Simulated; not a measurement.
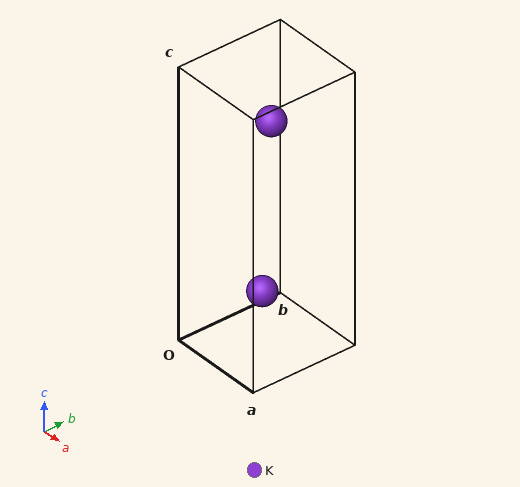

One unit cell is drawn above. Crystal: K, the input geometry of an electronic-structure calculation (not necessarily at equilibrium); the starting structure was generated, so it need not be a known form of this composition. All values are computed from the atomic coordinates in the standard setting (tolerance 0.002 Å).

```
K
1.0
     4.77068    0.00000    0.00000
    -2.38534    4.13153    0.00000
     0.00000    0.00000    7.79212
K
2
Direct
  0.33333 0.66667 0.75000
  0.66667 0.33333 0.25000
```

### What is its point group?

6/mmm (D6h), order 24, hexagonal system: one sixfold axis, six twofold axes, seven mirror planes, an inversion centre.

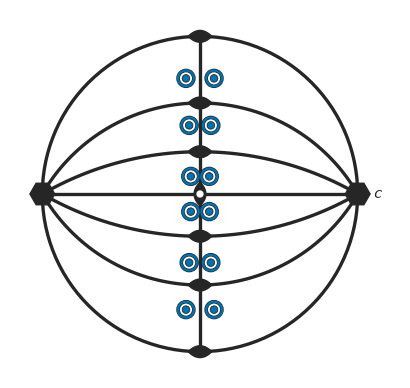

Stereographic projection: filled dots lie in the upper hemisphere, open rings in the lower; heavy lines are mirror planes (a heavy rim: a mirror in the plane of the page); lens, triangle, square and hexagon are 2-, 3-, 4- and 6-fold axes, a lens in an open square is −4, a triangle in an open hexagon −6; thin dashed diameters join the ends of axes that lie in the page; a small open circle marks inversion. The poles are one general form. The a axis points at the viewer.

### What does this class allow?

Class 6/mmm is centrosymmetric, so neither piezoelectric nor pyroelectric; it is not chiral. Its Laue class is 6/mmm.

The r2SCAN single point behind this (2 atoms in its input) took 26 s (wall time) on 2 threads (processor not recorded). The program was a development build.
